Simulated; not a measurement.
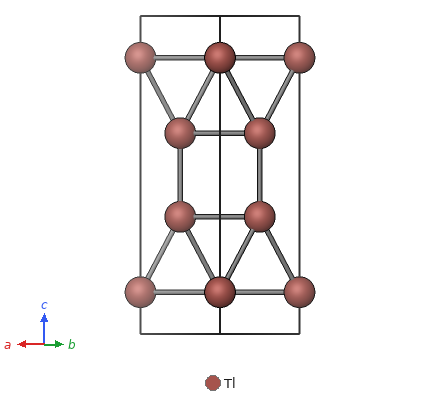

The structure, seen along [110]; the drawing may span several cells.

Given this structure, the geometry relaxed with DFT PBEsol, scalar-relativistic, plane waves, PAW; the starting structure was generated, so it need not be a known form of this composition, written in its standard cell:

```cif
data_structure
_symmetry_space_group_name_H-M 'P 1'
_symmetry_Int_Tables_number 1
_cell_length_a 3.5612
_cell_length_b 5.5156
_cell_length_c 11.9689
_cell_angle_alpha 90.000
_cell_angle_beta 90.000
_cell_angle_gamma 90.000
_cell_volume 235.10
loop_
_atom_site_label
_atom_site_type_symbol
_atom_site_fract_x
_atom_site_fract_y
_atom_site_fract_z
_atom_site_occupancy
Tl1 Tl 0.50000 0.00000 0.36851 1
Tl2 Tl 0.00000 0.00000 0.13149 1
Tl3 Tl 0.50000 0.50000 0.86851 1
Tl4 Tl 0.00000 0.50000 0.63149 1
Tl5 Tl 0.00000 0.00000 0.86851 1
Tl6 Tl 0.50000 0.00000 0.63149 1
Tl7 Tl 0.00000 0.50000 0.36851 1
Tl8 Tl 0.50000 0.50000 0.13149 1
```

> Predict the [110] zone-axis pattern (300 kV, kinematic, B = 0.8 Å²).

The spots form a centred rectangular net whose two shortest vectors correspond to d = 5.98 Å and 2.90 Å, 76.0° apart. They are 0 0 2 (weak) and 1 -1 1. The pattern has symmetry 2mm. The lattice centring (F) removes all reflections that break h + k = 2n, h + l = 2n; reflections such as 2 -2 -2, 2 -2 2 are allowed by the space group alone, but for these atoms absent or too weak to see.

Strongest reflections with d > 0.98 Å, one of each family (|F|² from tabulated Gaussian fits of the electron scattering factors, times a small damping for the curvature of the Ewald sphere):

```json
{"hkl": "0 0 4", "d (Å)": "2.992", "I (strongest = 100)": "100"}
{"hkl": "1 -1 3", "d (Å)": "2.394", "I (strongest = 100)": "47"}
{"hkl": "1 -1 1", "d (Å)": "2.902", "I (strongest = 100)": "45"}
{"hkl": "2 -2 0", "d (Å)": "1.496", "I (strongest = 100)": "32"}
{"hkl": "0 0 8", "d (Å)": "1.496", "I (strongest = 100)": "28"}
{"hkl": "1 -1 7", "d (Å)": "1.485", "I (strongest = 100)": "24"}
```

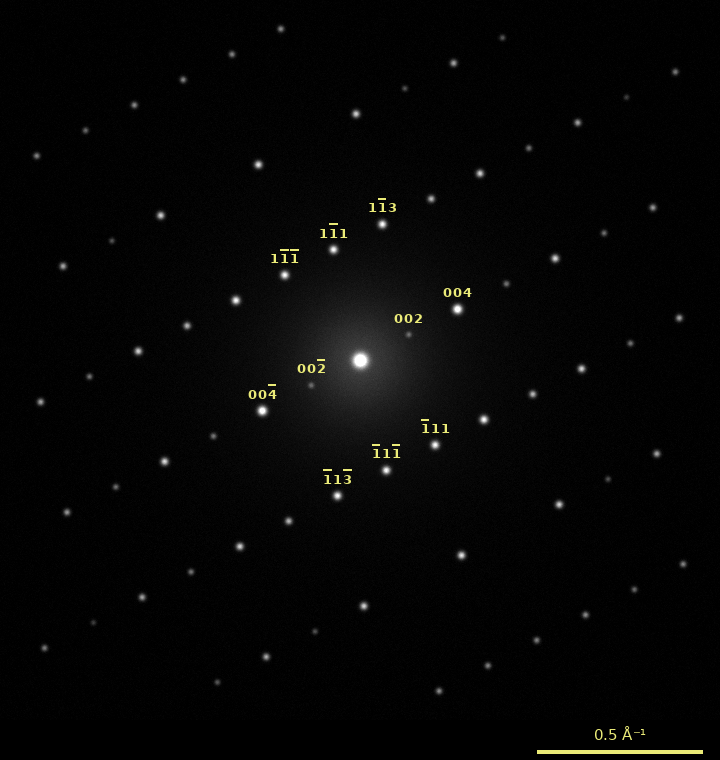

Calculated pattern, seen from the source side with [110] pointing towards the source.

Time and hardware: the PBEsol cell relaxation behind this (2 atoms in its input) needed 3.8 min (wall time) on one thread (processor not recorded). The program was a development build.
